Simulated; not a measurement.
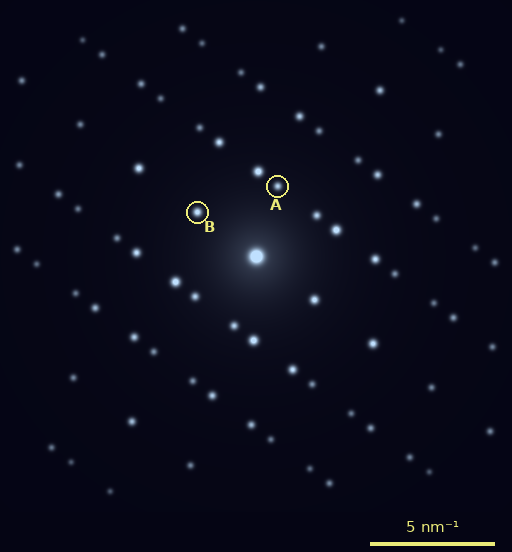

Computed electron diffraction pattern, 200 kV, single scattering only, B = 0.5 Å². Two individuals of a reflection twin are superposed (a geometric construction: whether this twin forms is not tested). Crystal: ThS, space group Fm-3m (No. 225), a = 5.83 Å, zone axis [110]. Structure: the input geometry of an electronic-structure calculation (not necessarily at equilibrium).

In the first individual spot A is -1 1 -1 and spot B is -1 1 1.

### Find the twin plane.

(1-1-1). The spot positions of the combined pattern are mirror-symmetric about the row through 1 -1 -1 (d = 3.366 Å), which both individuals share, while a single individual has only symmetry 2mm without that mirror line. Friedel's law adds the mirror line at right angles, so a twin on (1-12) would give the same picture; the more widely spaced plane was used.

### Which other reflections coincide?

Off the common row, 2 -2 4, 3 -3 3, 1 -1 5 and their kin fall on spots of the second individual; about 23 % of the first individual's visible spots are shared.

Time and hardware: the PBE single point behind this (2 atoms in its input) needed 1.9 s of wall time on 2 threads (processor not recorded). Command: `dft run input.yaml --threads 2 --pin off --max-ram 2662MiB --backend cpu --events-out ev --progress --plain --runs-dir out`. The program was a development build.
